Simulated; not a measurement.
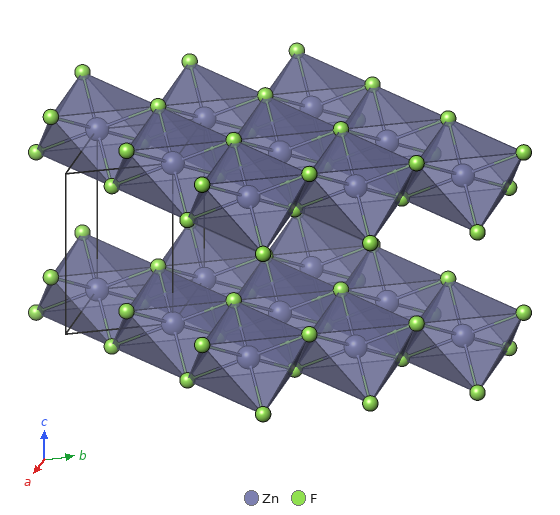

Polyhedra are drawn about Zn (bonds: F–Zn below 2.3 Å); other atoms are plain spheres.

ZnF2 (space group P-3m1, No. 164): the end point of a relaxation with the program, DFT, PBE, PAW with the program's default frozen-core files, scalar-relativistic; the starting structure was generated, so it need not be a known form of this composition.

Sharing among the drawn polyhedra:

| site | polyhedron | corner-sharing neighbours | edge-sharing | face-sharing | bond (Å) |
| --- | --- | --- | --- | --- | --- |
| Zn | ZnF6 octahedron | 0 | 6 | 0 | 2.08 |

They form layers of edge-sharing octahedra parallel to (001).

The run behind this (3 atoms in its input) took 2.2 min of wall time on one thread (processor not recorded). The program was a development build.
